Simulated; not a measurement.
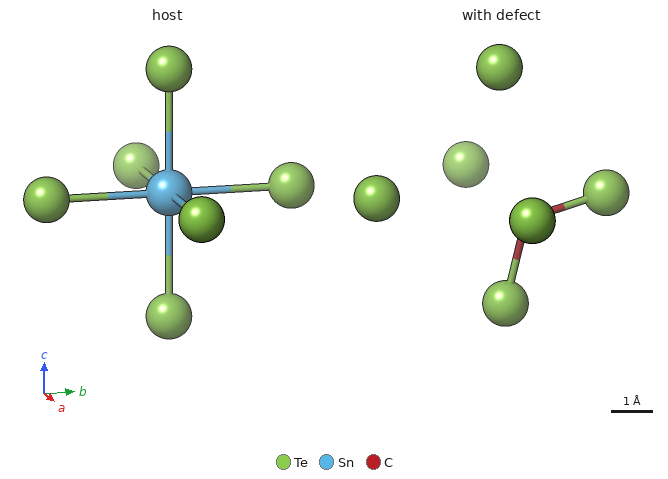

Left: perfect SnTe. Right: the same region with one point defect, after relaxing the atoms in a supercell of 64 sites. The picture is a ball-and-stick view of the atoms within 3.3 Å of one point, seen slightly off an axis.

Method: DFT, PBEsol, PAW, plane waves. (plane-wave cutoff 420 eV; k-point mesh 1 × 1 × 1; mesh shifted by (0.25, 0.25, 0.25); no spin polarisation) Fermi-Dirac smearing of 0.01 eV. The axes drawn are those of the host's conventional cell.

> Which defect is it?

A tin atom is replaced by carbon.

The charge state of the cell is 0.

> How does the lattice respond?

In the host the Sn atom has 6 Te at 3.14 Å; the C atom ends with 3 Te at 2.25 to 2.28 Å. Of the host's atoms, a tellurium atom moves furthest from its site, by 0.55 Å. The C atom itself moves about 0.88 Å from where it was put, the exact value depending on how a shift of the host is counted.

Time and hardware: the PBEsol relaxation behind this (64 atoms in its input) needed 14 s of wall time on one NVIDIA GB200 GPU, with 8 threads of Arm Neoverse V2. The machine was shared with other jobs. The program was a development build.
